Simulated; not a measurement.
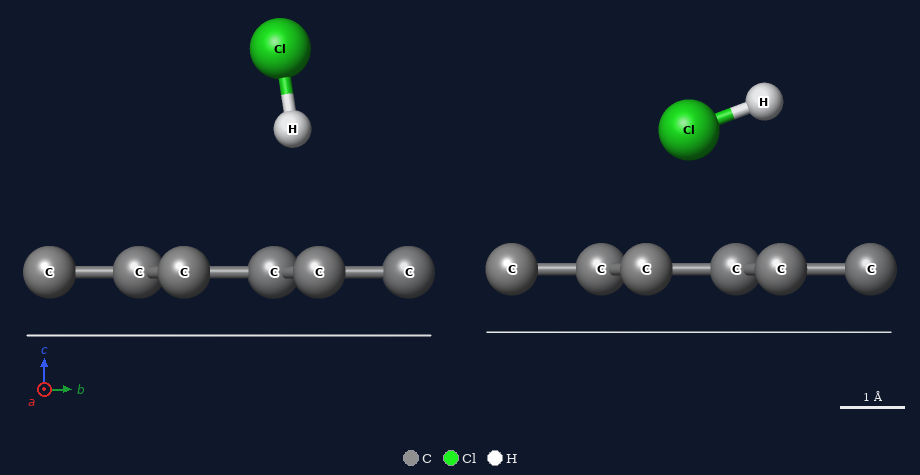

Two geometries of a slab of composition HC₁₈Cl, drawn at one scale. One is the start of a relaxation, the other its converged end. A ball-and-stick model of the cell of the calculation, outlined in the plane, without the vacuum (origin shifted), seen along the a axis.

These are results of DFT PBE-D3(BJ), scalar-relativistic, plane waves, PAW, not measurements. Set-up: plane-wave cutoff 420 eV; k-point mesh 2 × 2 × 1; occupations fermi dirac; smearing width 0.02 eV; no spin polarisation; atoms relaxed in a fixed cell; force threshold 0.03 eV/Å; at most 60 steps.

### Which of the two is the end point?

The left one is the relaxed one. It is HCl on graphene monolayer, set down by a guess. The run was meant to prepare an end point of a later path (dissociation) calculation, from a guessed geometry; whether the relaxed structure still is that end point isn't judged here. Over 23 accepted moves (27 points after the start) the energy falls by 1.607 eV per cell of the calculation. Largest force component: 4.2 eV/Å at the start, 0.029 eV/Å at the end. The line search rejected the trial steps at points 7, 11, 17, 20 of the run, counted from 0. The atom that moves furthest relative to the structure's centre is the Cl atom (1.54 Å at 33° to the normal (+c side)). Largest moves by element: Cl 1.54 Å, H 0.61 Å, C 0.08 Å. The lattice vectors keep their values. Among the contacts that change: C–C 1.424 → 1.407 Å, Cl–H 1.282 → 1.296 Å, C–C 1.424 → 1.431 Å.

Limits of the set-up: the periodic images lie only 7.4 Å apart, so the values are limited by the cell's size.

Time and hardware: the PBE-D3(BJ) relaxation behind this (20 atoms in its input) needed 2.6 min (wall time) on one thread of Arm Neoverse V2, with a peak memory of 0.65 GiB. Command: `dft run input.yaml --threads 1 --pin off --max-ram 3072MiB --backend cpu --events-out ev --progress --plain --runs-dir out`. The host was shared, and the program was a development build.
